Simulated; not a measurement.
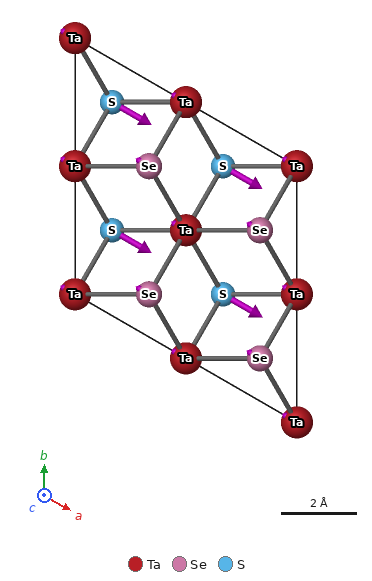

One vibrational mode of a free-standing layer of TaSeS (a generated structure) at the zone centre. Displacements are drawn as purple arrows; their common scale and sign are arbitrary. A ball-and-stick model of the 2 × 2 repeat of the cell, outlined in the plane, without the vacuum, seen along the c axis.

Level of theory: DFT PBE, scalar-relativistic, plane waves, PAW. Set-up: plane-wave cutoff 420 eV; k-point mesh 18 × 18 × 1; occupations fermi dirac; smearing width 0.15 eV; no spin polarisation.

The frequencies depend somewhat on the k-mesh and the smearing.

What mode is this, and where does it lie in the spectrum?

Answer. This is the E mode (doubly degenerate; one member of the set is drawn) at 233 cm⁻¹, optical level 2 of 4, counted from below, infrared- and Raman-active by symmetry. The S sublattice moves against the Se and Ta sublattices, along a of the drawn cell; the kinetic energy is shared as S 89 %, Ta 7 %, Se 4 %. In this calculation the crystal has no gap, so free carriers would screen its infrared response.

Limits of the set-up: the cell has an odd number of electrons but was run without spin polarisation; an odd number of electrons was run without spin polarisation, which fails if the electron would localise.

The PBE phonon run behind this took 11 min of wall time on one thread of Intel Xeon Platinum 8259CL (Skylake/Cascade Lake), with a peak memory of 2.2 GiB. The command was `dft run input.yaml --threads 1 --pin off --max-ram 3072MiB --backend cpu --events-out ev --progress --plain --runs-dir out`. The host was shared with other jobs. The program was a development build.
